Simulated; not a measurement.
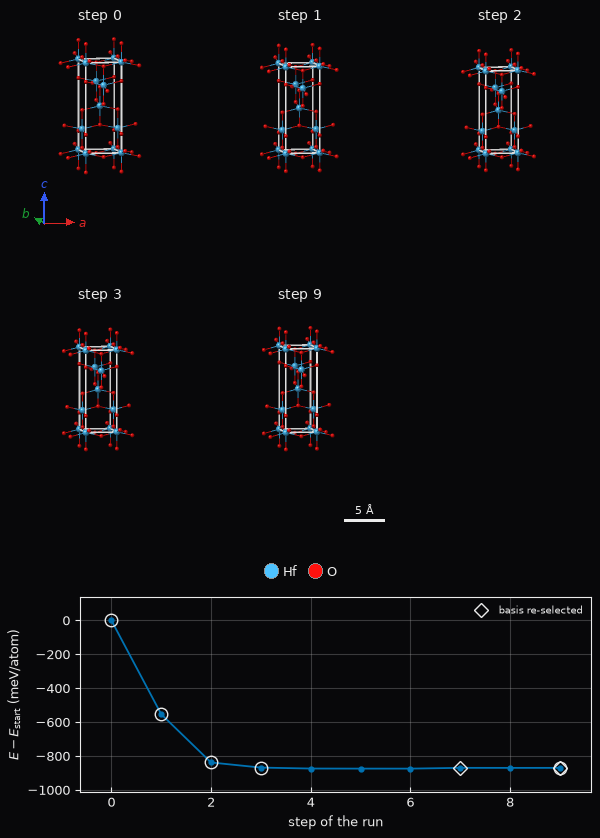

Frames of a relaxation of solid HfO2 (built on the anatase type), marked on the history of the run. The picture is a ball-and-stick view of the conventional cell (2 times the calculation's cell), seen slightly off an axis. Lengths and directions refer to the drawn axes.

All numbers below come from DFT, PBE, plane waves, PAW. Settings: plane-wave cutoff 420 eV; k-point mesh 8 × 8 × 8; occupations fermi dirac; smearing width 0.02 eV; no spin polarisation; cell and atoms relaxed; force threshold 0.005 eV/Å.

### Describe the path.

The energy falls by 869 meV per atom in 7 accepted moves (9 points after the start). The largest force component goes from 1.4 to 0.0033 eV/Å. The pressure goes from −32.14 to −0.03 GPa. The SCF was repeated twice at an unchanged geometry on a basis and grid sized afresh for the cell, which shifted the energy by 4.6 meV per atom at most. The largest moves relative to the cell, 0.067 Å, are those of O atoms. Hf stays in place. The volume changes by −29.7 %, with a = b 4.603 → 4.019 Å (−12.7 %), c 11.553 → 10.648 Å (−7.8 %). Among the contacts that change: Hf–Hf 3.693 → 3.335 Å, Hf–O 2.352 → 2.074 Å, Hf–O 2.403 → 2.148 Å. Bond angles that change, for instance: O–Hf–O 156.2° → 151.3°, Hf–O–Hf 156.2° → 151.3°, O–Hf–O 78.1° → 75.6°. The space group stays I4_1/amd (No. 141). Energy changes below include the shifts from bases selected anew. From step 0 to 1: O atoms move most (0.06 Å), volume −13.6 %, energy −553 meV per atom. From step 1 to 2: O atoms move most (0.02 Å), volume −14.2 %, energy −284 meV per atom. From step 2 to 3: O atoms move most (0.03 Å), volume −7.8 %, energy −30.1 meV per atom. From step 3 to 9: O atoms move most (0.03 Å), volume +2.7 %, energy −1.6 meV per atom.

Timing: the PBE relaxation behind this (6 atoms in its input) took 50 s of wall time on 2 threads of AMD EPYC 7R13 (Zen 3), with a peak memory of 0.77 GiB. Launch command: `dft run input.yaml --threads 2 --pin off --max-ram 20275MiB --backend cpu --events-out ev --progress --plain --runs-dir out`. The host was shared, so the time is rough. The program was a development build.
